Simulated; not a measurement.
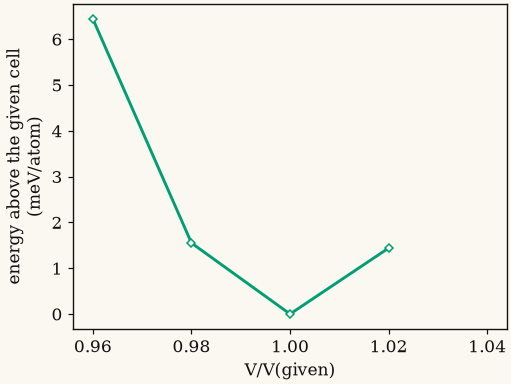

The picture above shows the energy above the given cell against V/V(given) for MgTe, space group P6_3mc (No. 186) (cell built by us, not taken from a database).

Cell as given: a = 4.594 Å, b = 4.594 Å, c = 7.523 Å, α = 90.00°, β = 90.00°, γ = 120.00°; 4 atoms.

Computed with an electronic-structure code: plane-wave density functional theory, PAW datasets, Gaussian smearing 0.05 eV: equation of state, the given zero-pressure cell scaled in volume with shape and atoms relaxed (as far as symmetry leaves them free). Level: rPW86-PBE with rVV10, no spin polarisation. The state reached is without moments.

exact exchange fraction 0; fraction rule fixed; exchange screening 0 1/Å; wave cutoff 420 eV; k mesh 6×6×4.

V(given) is 34.37 Å³/atom.

The point at V/V(given) 1.04 is left out of the plot. What does the calculation give there?

```json
{"V/V(given)": "1.04", "energy above the given cell (meV/atom)": "5.59"}
```

Caveats: no spin-orbit coupling, which matters for these elements.

Run times: 5 of the runs behind this (inputs of 4 atoms) took 5 to 5.2 s of wall time each (median 5 s), on 4 threads of Arm Neoverse V2. The hosts were shared with other jobs. The program was a development build.
